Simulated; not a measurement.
System: Si (space group Pm-3m).

Method: plane-wave DFT, scalar-relativistic PAW made under PBE with cores redone for the functional, no dispersion; the given relaxed cell is scaled uniformly, energy at zero smearing counts from the unscaled cell, pressure at the given Fermi-Dirac smearing is positive in compression. All runs: no spin polarisation.

wave cutoff 420 eV; smearing width 0.1 eV; k mesh 14×14×14.

V(given) differs: PBEsol 15.83 Å³/atom, revPBE 16.36 Å³/atom, BLYP 17.36 Å³/atom.

What does the calculation give for the pressure against V/V(given), with one curve for each functional? The cases: PBEsol; revPBE; BLYP.

The fitted equilibrium volumes, smallest first, are PBEsol 15.89, revPBE 16.42, BLYP 17.41 Å³/atom. The fitted bulk moduli, smallest first, are BLYP 77, revPBE 99, PBEsol 109 GPa. For PBEsol, the pressure falls from 19.02 GPa at V/V(given) 0.88 to −9.34 GPa at 1.12, and changes sign near 1.00. For revPBE, the pressure falls from 17.39 GPa at V/V(given) 0.88 to −8.47 GPa at 1.12, and changes sign near 1.00.

PBEsol:
| V/V(given) | pressure (GPa) |
| --- | --- |
| 0.88 | 19.02 |
| 0.92 | 11.50 |
| 0.96 | 5.40 |
| 1.00 | 0.45 |
| 1.04 | −3.55 |
| 1.08 | −6.77 |
| 1.12 | −9.34 |

revPBE:
| V/V(given) | pressure (GPa) |
| --- | --- |
| 0.88 | 17.39 |
| 0.92 | 10.47 |
| 0.96 | 4.88 |
| 1.00 | 0.37 |
| 1.04 | −3.25 |
| 1.08 | −6.15 |
| 1.12 | −8.47 |

BLYP:
| V/V(given) | pressure (GPa) |
| --- | --- |
| 0.88 | 13.69 |
| 0.92 | 8.16 |
| 0.96 | 3.75 |
| 1.00 | 0.25 |
| 1.04 | −2.54 |
| 1.08 | −4.74 |
| 1.12 | −6.49 |

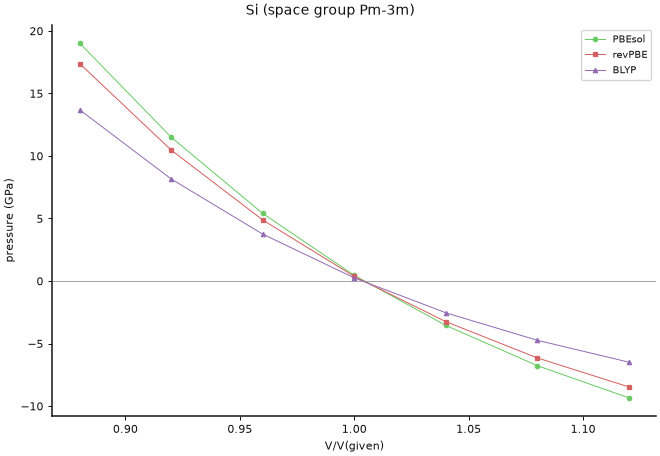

Wall times: revPBE equation of state (7 runs), 0.3 to 0.41 s each; BLYP equation of state (7 runs), 0.49 to 0.72 s each; PBEsol equation of state (7 runs), 0.5 to 0.72 s each. They ran on 2 threads (processor not recorded). This isn't a like-for-like benchmark. The program was a development build.
